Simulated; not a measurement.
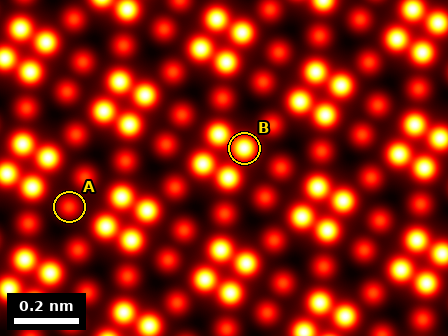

HAADF-like image of NiTe (P6_3/mmc, No. 194) along [101]. The image is simulated as a sum over atoms of Z^1.8, blurred by a 0.50 Å probe (no channelling). The probe carries 25 % of its weight in a tail 2.5 times as wide. The display is stretched by a gamma of 0.65; percentages refer to the linear signal. Structure: coordinates from a relaxation with DFT PBE, scalar-relativistic, plane waves, PAW; the starting structure was generated, so it need not be a known form of this composition.

```
CELL_PARAMETERS angstrom
3.63859 0.00000 0.00000
-1.81930 3.15111 0.00000
0.00000 0.00000 13.24643
ATOMIC_POSITIONS crystal
Ni 0.00000 0.00000 0.00000
Te 0.66667 0.33333 0.12089
Ni 0.33333 0.66667 0.25000
Te 0.66667 0.33333 0.37911
Ni 0.00000 0.00000 0.50000
Te 0.33333 0.66667 0.62089
Ni 0.66667 0.33333 0.75000
Te 0.33333 0.66667 0.87911
```

Which atoms make up the marked columns?

A: Ni (1 Ni per 13.74 Å along the beam; about 30 % of the brightest peak). B: Te (1 Te per 13.74 Å along the beam; the brightest kind). Brightness is counted from the darkest point of the image.

The PBE cell relaxation behind this (8 atoms in its input) took 2.1 min of wall time on 2 threads of Intel Xeon Platinum 8375C (Ice Lake), with a peak memory of 0.74 GiB. Command: `dft run input.yaml --threads 2 --pin off --max-ram 4096MiB --backend cpu --events-out ev --progress --plain --runs-dir out`. The host was shared with other jobs. The program was a development build.
